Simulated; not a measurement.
System: BaSrO$_{2}$ (ordered alloy on rocksalt lattice), space group P4/mmm, 4 atoms in the cell, relaxed with r2SCAN; a = 3.800 Å, c = 5.368 Å (tetragonal axes). Starting point: PBE, built-in PAW set, no spin polarisation, no spin-orbit coupling, 4×4×4 k mesh, 420 eV cutoff, fixed occupations. Many-body step: G0W0 with empty bands 231, screening cutoff 120 eV and frequency treatment contour deformation.

In PBE the smallest gap over these k points is 2.24 eV, with direct gaps of 2.26 eV at M, 2.54 eV at Γ and 3.55 eV at Z.

What does G0W0 give?

Answer. Over the k points that were corrected, the smallest gap goes from 2.24 eV in PBE (M to Γ) to 3.44 eV in G0W0 (M to Γ), a change of +1.20 eV (+54 %). Counted from the valence top, the lowest empty level moves by +1.20 eV at M, +1.20 eV at Γ and +1.23 eV at Z; over the 12 points that were corrected the shifts run from +1.20 to +1.50 eV: a spread of 0.30 eV on a mean of 1.32 eV, so one scissor shift describes this level only roughly. The quasiparticle weight (renormalisation factor) lies between 0.74 and 0.83 for the top filled and first empty levels.

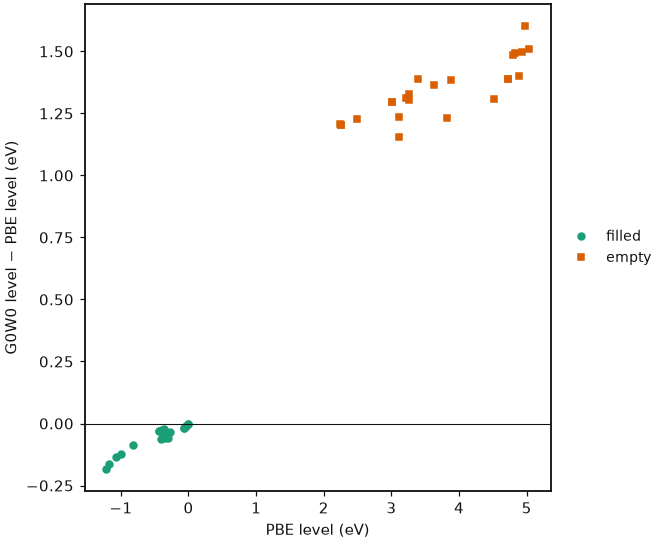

Change of each level from PBE to G0W0 against its PBE energy, both sets counted from their own valence top.

```
k point  PBE direct gap (eV)  G0W0 direct gap (eV)
      M                 2.26                  3.46
      Γ                 2.54                  3.80
      Z                 3.55                  4.82
```

The k mesh is thin for GW. The cell was built by a generator and needn't be a form met in nature. Bands, cutoffs and mesh are finite, so these values aren't at the basis limit.

The run behind this (4 atoms in its input) took 1.7 min of wall time on 2 threads of Arm Neoverse V2. Launch command: `dft run input.yaml --threads 2 --pin off --max-ram 2211MiB --backend cpu --events-out ev --progress --plain --runs-dir out`. The host was shared with other jobs. The program was a development build.
